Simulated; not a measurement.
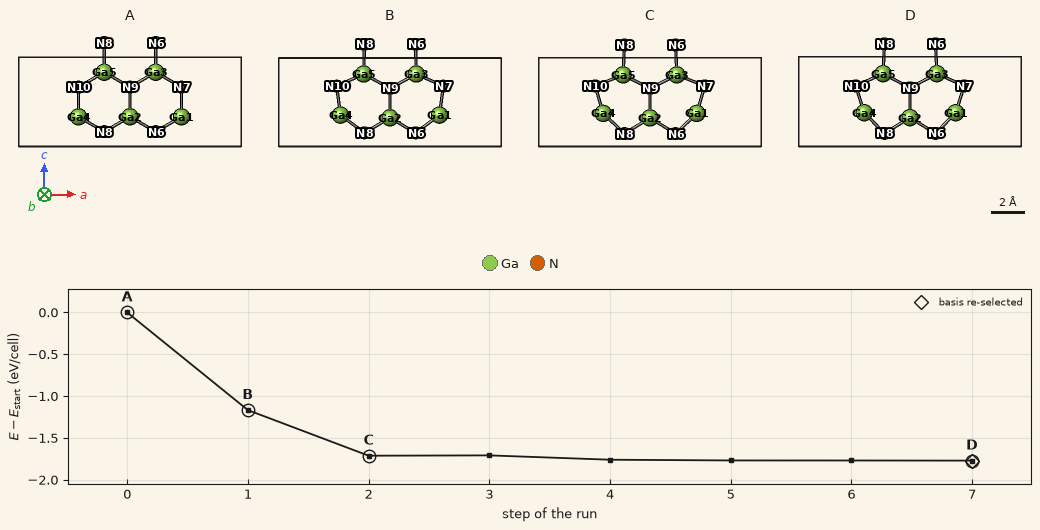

Frames of a relaxation of a wire of composition GaN, marked on the history of the run. A ball-and-stick model of the cell of the calculation, with the vacuum cut short, seen along the b axis.

Case: armchair ribbon, 5 formula units a period.

Theory: DFT PBEsol, scalar-relativistic, plane waves, PAW. (plane-wave cutoff 420 eV; k-point mesh 1 × 1 × 6; occupations gaussian; smearing width 0.05 eV; no spin polarisation; cell relaxed at fixed a, b, alpha, beta, gamma; force threshold 0.02 eV/Å; at most 45 steps)

> What happens along the run?

The energy falls by 1.770 eV per cell of the calculation in 6 accepted moves (7 points after the start). Largest force component: 2.4 eV/Å at the start, 0.0098 eV/Å at the end. At 1 point the geometry stayed and the basis and grid were re-selected for the new cell (energy shift of 1.7 meV per cell of the calculation at most each time). The largest moves relative to the structure's centre, 0.42 Å, are those of Ga1 and Ga4. Largest moves by element: Ga 0.42 Å, N 0.18 Å. Along the periodic axis the drawn cell goes c 5.512 → 5.542 Å (+0.5 %). Among the contacts that change: Ga1–N7 1.837 → 1.741 Å, Ga1–N6 1.837 → 1.787 Å, Ga3–N9 1.837 → 1.881 Å, Ga2–N6 1.837 → 1.855 Å. Among the angles between lasting bonds that change: N6–Ga1–N7 120.0° → 152.9°, Ga1–N7–Ga3 120.0° → 96.8°, Ga1–N6–Ga2 120.0° → 102.8°. Energy changes below include the shifts from bases selected anew. From step 0 to 1: Ga atoms move most (0.17 Å), energy −1.166 eV per cell of the calculation. From step 1 to 2: Ga atoms move most (0.19 Å), energy −0.545 eV per cell of the calculation. From step 2 to 7: Ga atoms move most (0.07 Å), energy −58.8 meV per cell of the calculation.

```
step  E − E(0), meV/atom  largest force component, eV/Å                      note
   0                0.00                         2.3759                          
   1             -116.61                         1.5462                          
   2             -171.08                         0.5767                          
   3             -170.71                         0.7793                          
   4             -175.89                         0.3633                          
   5             -176.75                         0.0281                          
   6             -176.79                         0.0098                          
   7             -176.96                         0.0098  same geometry, new basis
```

A run of the PBEsol cell relaxation behind this (10 atoms in its input) took 59 s of wall time on 4 threads of Arm Neoverse V1, with a peak memory of 1.1 GiB. Command: `dft run input.yaml --threads 4 --pin off --max-ram 11264MiB --backend cpu --events-out ev --progress --plain --runs-dir out`. The host was shared, and the program was a development build.
